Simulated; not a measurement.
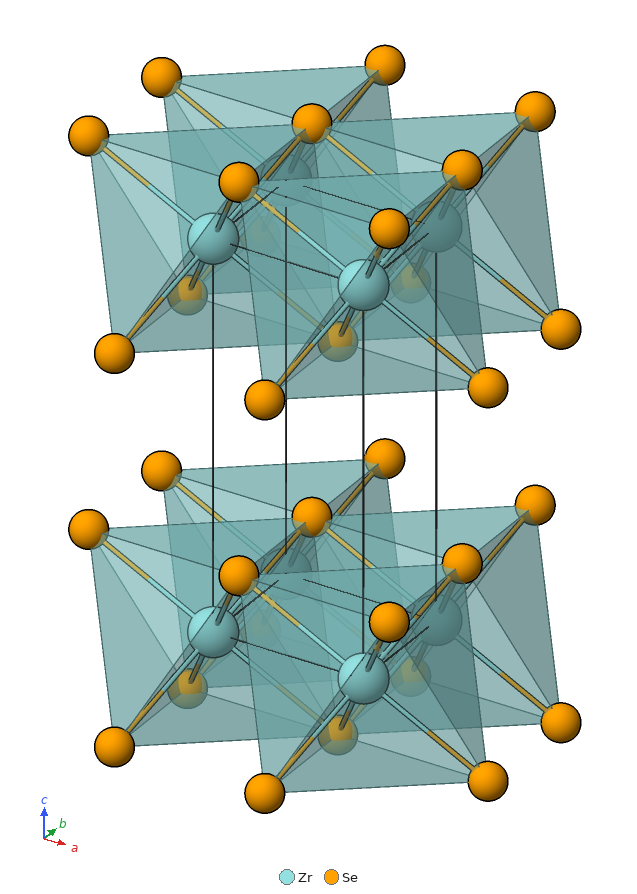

An orthographic polyhedral view of the structure, slightly off an axis. Lines trace the edges of the conventional unit cell. A few atoms beyond the faces are included.

ZrSe₂, cadmium iodide (CdI₂, 1T) type, space group P-3m1 (No. 164), a = 3.799 Å, b = 3.799 Å, c = 6.821 Å, α = 90.00°, β = 90.00°, γ = 120.00°. The initial geometry was a structure type known for this compound. Earlier steps of the study, as a rule a relaxation of our own, may have changed the cell and positions, so they can lie some per cent off the listed ones. It was run through an electronic-structure code as a DFT input.

This one geometry was computed with an electronic-structure code (DFT, plane waves, PAW) at six levels of theory: PBEsol, PBE, r2SCAN, LDA, PBE with spin-orbit coupling and HSE06.

Question: Which level gives the highest pressure at this volume, and what does that say about its equilibrium volume?

Answer: Highest: PBE (0.0 GPa) and PBE with spin-orbit coupling (0.0 GPa), which points to the largest equilibrium volume. Lowest, with the smallest volume: LDA (-4.4 GPa). Levels within 0.5 GPa of each other can't be told apart.

Question: How does the band gap change with the level of theory?

Answer: PBE with spin-orbit coupling: a gap of 0.25 eV on the k-mesh; LDA: a gap of 0.32 eV on the k-mesh; PBEsol: a gap of 0.35 eV on the k-mesh; PBE: a gap of 0.41 eV, indirect; r2SCAN: a gap of 0.72 eV on the k-mesh; HSE06: a gap of 1.06 eV on the k-mesh.

Question: Collect the results in a table.

Answer:
| level | cutoff (eV) | k-mesh of the run's cell | gap (eV) | pressure (GPa) |
| --- | --- | --- | --- | --- |
| PBEsol | 420 | 10×10×6 | 0.35 | -2.6 |
| PBE | 420 | 10×10×6 | 0.41 | 0.0 |
| r2SCAN | 500 | 10×10×6 | 0.72 | -0.6 |
| LDA | 420 | 10×10×6 | 0.32 | -4.4 |
| PBE with spin-orbit coupling | 420 | 10×10×6 | 0.25 | 0.0 |
| HSE06 | 420 | 6×6×4 | 1.06 | -1.0 |

Gaps are taken on the k-mesh, the band path or extra points of each run.

Wall-clock times with 3 atoms in the input: LDA single point, 5.7 s; PBEsol single point, 5.8 s; r2SCAN single point, 14 s; PBE single point, 37 s; PBE single point with spin-orbit coupling, 60 s; HSE06 single point, 81 s. They ran on 2 threads of Arm Neoverse V1. Launch command: `dft run input.yaml --threads 2 --pin off --max-ram 2662MiB --backend cpu --events-out ev --progress --plain --runs-dir out`. The times give a sense of scale, and aren't a controlled comparison. The hosts were shared, and the program was a development build.
